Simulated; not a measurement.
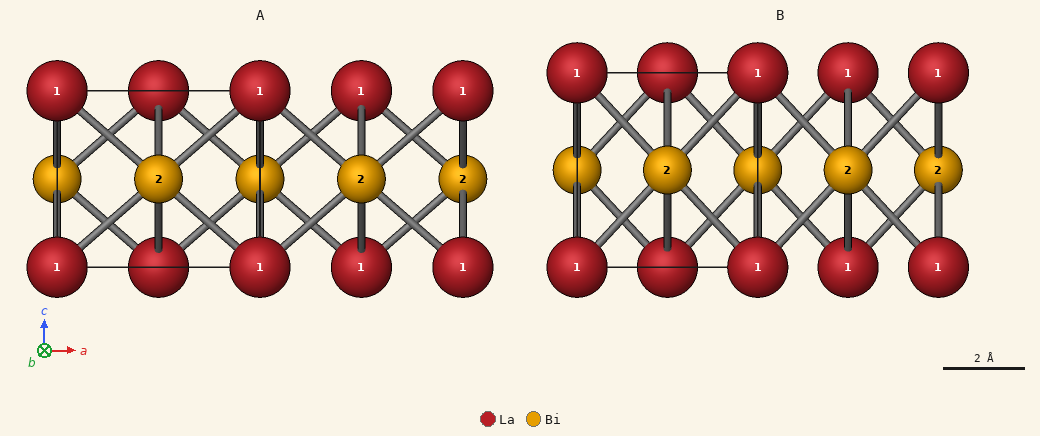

Two geometries of solid LaBi (a generated structure, set up in Cmmm) (coarse preliminary run), drawn at one scale. One is the start of a relaxation, the other its converged end. A ball-and-stick model of the conventional cell (2 times the calculation's cell), repeated 2 × 1 × 1 with one cell outlined, seen along the b axis. Lengths and directions refer to the drawn axes.

Computed with DFT PBE, scalar-relativistic, plane waves, PAW. (plane-wave cutoff 420 eV; k-point mesh 6 × 6 × 4; occupations gaussian; smearing width 0.1 eV; no spin polarisation; cell and atoms relaxed; force threshold 0.04 eV/Å; at most 70 steps)

Question: Which one is relaxed?

Answer: Structure A is the relaxed one. After 3 accepted moves (4 points after the start) the energy has fallen by 0.195 eV per cell of the calculation. All forces vanish by symmetry, so only the cell relaxes. The pressure goes from 1.23 to −0.21 GPa. At 1 point the geometry stayed and the basis and grid were re-selected for the new cell (energy shift of 1.7 meV per cell of the calculation at most each time). No atom moves by more than 0.005 Å relative to the cell. The drawn cell changes as follows: a 4.480 → 5.031 Å (+12.3 %), b 6.091 → 6.131 Å (+0.7 %), c 4.821 → 4.376 Å (−9.2 %); the volume changes by +2.6 %. Some distances before and after: La1–Bi2 3.884 → 3.766 Å, La1–Bi2 (another image) 3.291 → 3.334 Å. The space group stays Cmmm (No. 65).

Run time: the PBE cell relaxation behind this (2 atoms in its input) took 16 s of wall time on one thread of Arm Neoverse V2, with a peak memory of 0.37 GiB. Launch command: `dft run input.yaml --threads 1 --pin off --max-ram 2560MiB --backend cpu --events-out ev --progress --plain --runs-dir out`. The host was shared, and the program was a development build.
